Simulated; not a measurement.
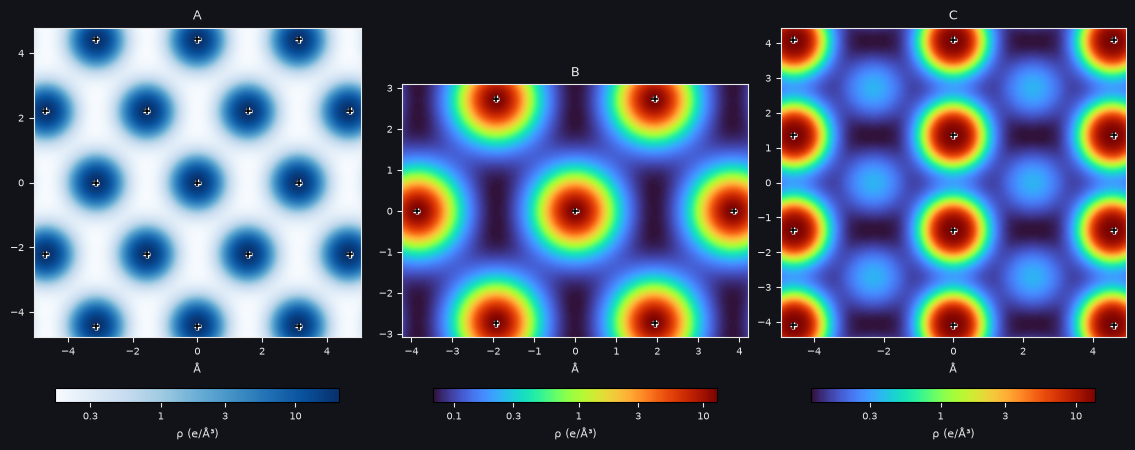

The valence electron density of 3 systems, each on a plane through atoms (crosses mark nuclei in the plane).

Method: DFT, PBEsol, plane waves (420 eV) with PAW, scalar-relativistic.

System 1: Ag, the (11̄0) plane of the conventional cell. Space group Im-3m; set up as Ag, bcc; a generated structure, not necessarily the stable one; changed on purpose from its base cell (volume × 0.92); computed pressure about 12 GPa in this cell; computed without spin polarisation.

```yaml
crystal:
  lattice:
    - [3.13726, 0.00000, 0.00000]
    - [0.00000, 3.13726, 0.00000]
    - [0.00000, 0.00000, 3.13726]
  atoms:
    - { symbol: Ag, position: [0.00000, 0.00000, 0.00000] }
    - { symbol: Ag, position: [0.50000, 0.50000, 0.50000] }
```

System 2: In, the (11̄0) plane of the conventional cell. Space group Im-3m; set up as In, bcc; a generated structure, not necessarily the stable one; changed on purpose from its base cell (volume × 1.12); computed pressure about −4 GPa in this cell; computed without spin polarisation.

```
In
1.0
     3.87025    0.00000    0.00000
     0.00000    3.87025    0.00000
     0.00000    0.00000    3.87025
In
2
Direct
  0.00000 0.00000 0.00000
  0.50000 0.50000 0.50000
```

System 3: Pd, the (010) plane of the conventional cell. Space group P6/mmm; set up as Pd, omega (AlB2-type); a generated structure, not necessarily the stable one; changed on purpose from its base cell (volume × 1.12); computed pressure about −16 GPa in this cell; spin-polarised.

Question: Which map belongs to which system?

Answer: Panel A is system 1, Ag: the plane holds Ag. Ag–Ag (2.72 Å): ρ at the midpoint is about 0.29 e/Å³. Panel B is system 2, In: the plane holds In. In–In (3.35 Å): the density is about 0.12 e/Å³ at the midpoint. Panel C is system 3, Pd: the plane holds Pd. Pd–Pd (2.73 Å): ρ is about 0.3 e/Å³ halfway.

Timing: 3 timed runs behind this (PBEsol equation of state) took 0.92 to 15 s of wall time each, on 2 threads (processor not recorded). The program was a development build.
